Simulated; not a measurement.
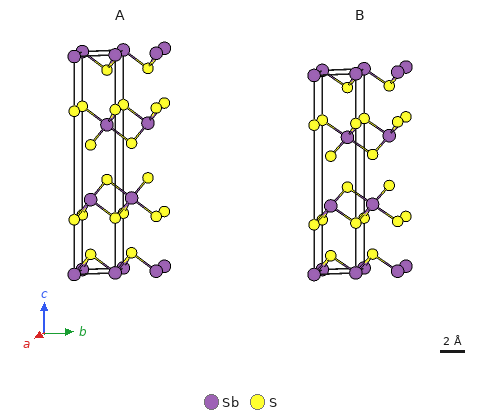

Two geometries of crystalline SbS$_{2}$ (built on the cadmium chloride type) (coarse preliminary run), drawn at one scale. One is the start of a relaxation, the other its converged end. Style: ball-and-stick. Shown: the conventional cell (3 times the calculation's cell), repeated 1 × 2 × 1 with one cell outlined, slightly off an axis. Lengths and directions refer to the drawn axes.

These are results of an electronic-structure code, DFT PBE, scalar-relativistic, plane waves, PAW, not measurements. Set-up: plane-wave cutoff 420 eV; k-point mesh 6 × 6 × 6; occupations gaussian; smearing width 0.1 eV; no spin polarisation; cell and atoms relaxed; force threshold 0.04 eV/Å; at most 70 steps.

### Which of the two is the end point?

Structure A is the relaxed one. Case: cadmium chloride type (R-3m, No. 166). Over 4 accepted moves (6 points after the start) the energy falls by 32.8 meV per atom. Largest force component: 0.72 eV/Å at the start, 0.018 eV/Å at the end. The pressure goes from 2.48 to 0.18 GPa. The line search rejected the trial step at point 1 of the run, counted from 0. At 1 point the geometry stayed and the basis and grid were re-selected for the new cell (energy shift of 0.3 meV per atom at most each time). The largest moves relative to the cell, 0.022 Å, are those of S atoms. Sb stays in place. Cell: a = b 3.811 → 3.738 Å (−1.9 %), c 17.264 → 18.894 Å (+9.4 %). Volume +5.3 %. Some distances before and after: S–Sb 2.629 → 2.659 Å. Among the angles between lasting bonds that change: S–Sb–S 92.9° → 89.3°, S–Sb–S 87.1° → 90.7°, Sb–S–Sb 92.9° → 89.3°. The space group stays R-3m (No. 166). The run took 19 s on 1 thread of Arm Neoverse V1, on a shared host, peak memory 0.36 GiB.
